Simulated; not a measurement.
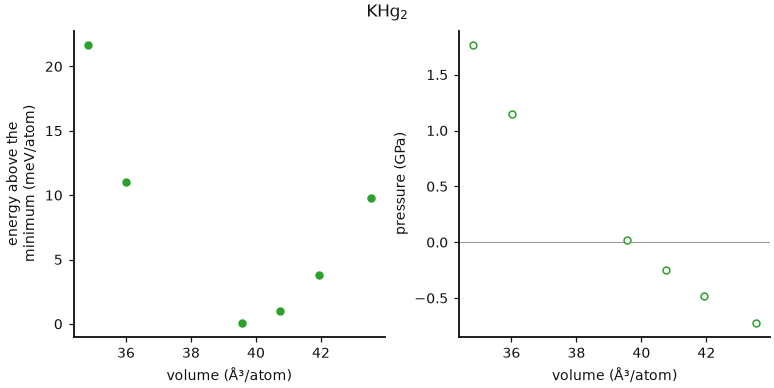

Plotted: energy above the minimum and pressure against volume for KHg₂, space group P4/mmm (No. 123) (cell built by us, not taken from a database).

Cell as given: a = 4.592 Å, b = 4.592 Å, c = 5.629 Å, α = 90.00°, β = 90.00°, γ = 90.00°; 3 atoms.

Computed with an electronic-structure code: third-order Birch-Murnaghan fit to density functional energies at scaled volumes of the given relaxed cell, shape and atoms relaxed at each volume (as far as symmetry leaves them free); energies count from the fitted minimum; plane waves with PAW datasets, Γ-centred k mesh. Level: PBE, no spin polarisation.

- wave cutoff: 420 eV
- k mesh: 10×10×8
- occupations: Gaussian
- smearing width: 0.1 eV

The points at volume 37.194 Å³/atom and 38.381 Å³/atom are left out of the plot. What values does the calculation give there?

```csv
volume (Å³/atom),energy above the minimum (meV/atom),pressure (GPa)
37.194,4.5,0.64
38.381,1.2,0.31
```

Wall times with 3 atoms in the input, where recorded: PBE fixed-volume relaxation (7 runs), 26 to 54 s each; PBE cell relaxation, 32 s. They ran on one thread of Arm Neoverse V2. The times give a sense of scale, and aren't a controlled comparison. The hosts were shared, so the times are rough. The program was a development build.
